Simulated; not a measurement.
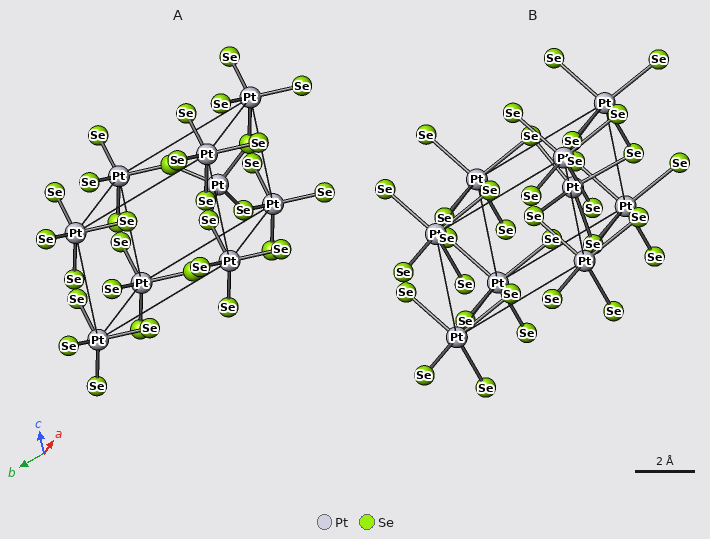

Two geometries of a crystal of PtSe$_{2}$ (built on the SiO2-122 type type), drawn at one scale. One is the start of a relaxation, the other its converged end. Style: ball-and-stick. Shown: the cell of the calculation, from a free direction.

Theory: DFT, PBEsol, plane waves, PAW. Set-up: plane-wave cutoff 420 eV; k-point mesh 6 × 6 × 6; occupations fermi dirac; smearing width 0.03 eV; no spin polarisation; cell and atoms relaxed; force threshold 0.01 eV/Å; at most 120 steps.

**Which geometry has the lower energy?**

Structure B is the relaxed one. The largest moves relative to the cell, 1.13 Å, are those of Se atoms. Pt stays in place. Cell: a = b = c 5.863 → 5.722 Å (−2.4 %), α 121.4° → 122.1°, β 121.4° → 122.1°, γ 87.6° → 86.4°. Volume −8.1 %. Some distances before and after: Se–Se 3.076 → 4.336 Å, Se–Se 4.392 → 3.257 Å, Se–Se 3.035 → 3.708 Å, Pt–Se 1.867 → 2.406 Å. Bond angles that change, for instance: Pt–Se–Pt 145.4° → 92.2°, Se–Pt–Se 110.9° → 128.6°, Se–Pt–Se 108.7° → 100.8°. The space group stays I-42d (No. 122). The energy falls by 36.250 eV per cell of the calculation in 12 accepted moves (14 points after the start). Largest force component: 16 eV/Å at the start, 0.00018 eV/Å at the end. The pressure goes from 147.77 to 0.01 GPa. At 2 points the geometry stayed and the basis and grid were re-selected for the new cell (energy shift of 2.1 meV per cell of the calculation at most each time).

The PBEsol relaxation behind this (6 atoms in its input) took 98 s on 2 threads of AMD EPYC 7R13 (Zen 3), with a peak memory of 0.73 GiB. Launch command: `dft run input.yaml --threads 2 --pin off --max-ram 20275MiB --backend cpu --events-out ev --progress --plain --runs-dir out`. The host was shared, so the time is rough. The program was a development build.
